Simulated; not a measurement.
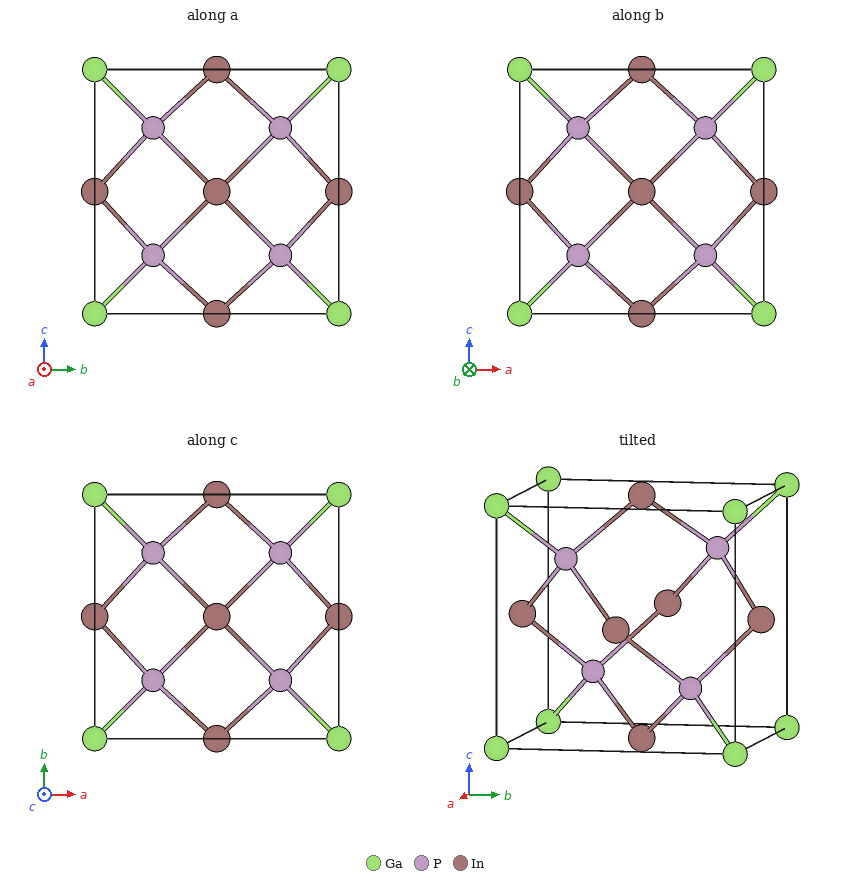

The image is a ball-and-stick drawing of a crystal, viewed along the a axis, along the b axis, along the c axis and slightly off an axis. The lines enclose the conventional unit cell; boundary atoms appear with their images.

Lattice parameters: a = 5.844 Å, b = 5.844 Å, c = 5.844 Å, α = 90.00°, β = 90.00°, γ = 90.00°. Put a along x and b in the xy plane.

From the views, write a POSCAR file, with free fractional coordinates to two decimals.

```
Ga P In
1.0
     5.844    0.000    0.000
     0.000    5.844    0.000
     0.000    0.000    5.844
Ga P In
1 4 3
Direct
  0.00 0.00 0.00
  0.24 0.24 0.24
  0.76 0.76 0.24
  0.76 0.24 0.76
  0.24 0.76 0.76
  0.50 0.50 0.00
  0.50 0.00 0.50
  0.00 0.50 0.50
```

The cell started as a structure type filled with these elements by a generator (whether the compound takes this form wasn't checked). It is drawn as it came out of a relaxation with DFT, PBE, plane waves, PAW.

Cost: the PBE relaxation behind this (8 atoms in its input) took 4.1 s of wall time on 4 threads of AMD EPYC 9B45 (Zen 5), with a peak memory of 0.62 GiB. The host was shared with other jobs. The program was a development build.
